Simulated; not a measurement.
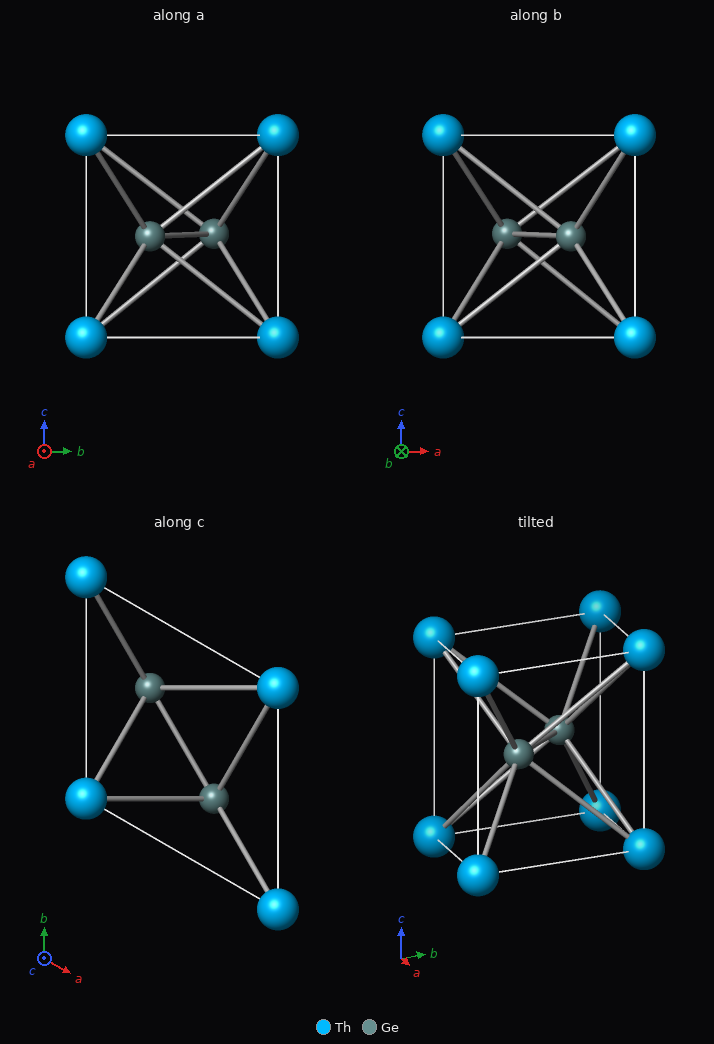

Structure drawing (ball-and-stick), viewed along the a axis, along the b axis, along the c axis and slightly off an axis. Thin lines show the unit cell, with boundary atoms drawn in all their periodic places.

Lattice parameters: a = 4.376 Å, b = 4.376 Å, c = 3.999 Å, α = 90.00°, β = 90.00°, γ = 120.00°. Put a along x and b in the xy plane.

Question: Write down what is shown as a POSCAR file, with free fractional coordinates to two decimals.

Answer:
```
Th Ge
1.0
     4.376    0.000    0.000
    -2.188    3.790    0.000
     0.000    0.000    3.999
Th Ge
1 2
Direct
  0.00 0.00 0.00
  0.33 0.67 0.51
  0.67 0.33 0.50
```

The cell started as a structure type filled with these elements by a generator (whether the compound takes this form wasn't checked). The cell was then strained or its atoms displaced on purpose. It was run through an electronic-structure code as a DFT input.

Cost: a run of the PBEsol single point behind this (3 atoms in its input) took 5.5 s on 4 threads of Arm Neoverse N1, with a peak memory of 0.45 GiB. The host was shared, and the program was a development build.
